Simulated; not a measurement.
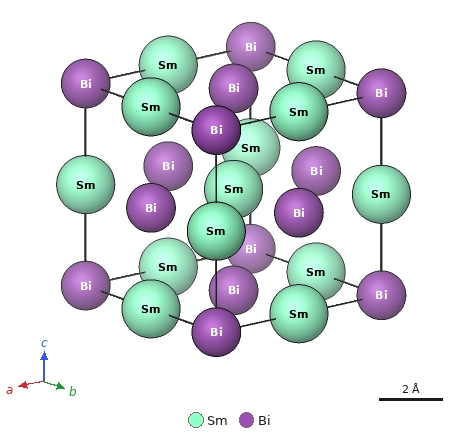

Spheres-only drawing of the structure, looking from a general direction. The conventional unit cell is drawn as a box.

The box has a = 6.724 Å, b = 6.724 Å, c = 6.724 Å, α = 90.00°, β = 90.00°, γ = 90.00°.

Give the chemical formula.

SmBi. The cell holds 4 Sm, 4 Bi, counting shared atoms by their share.

What are the crystal system and the lattice centring?

Face-centred cubic.

Determine the space group.

Fm-3m (No. 225), with Sm on 4b and Bi on 4a.

Structure type?

Rock salt (NaCl type).

The initial geometry was a structure type known for this compound. It was relaxed at fixed volume with the program, DFT PBE+U, scalar-relativistic, plane waves, PAW.

The PBE+U fixed-volume relaxation behind this (4 atoms in its input) took 18 s of wall time on 4 threads of Arm Neoverse V2, with a peak memory of 0.9 GiB. The host was shared with other jobs. The program was a development build.
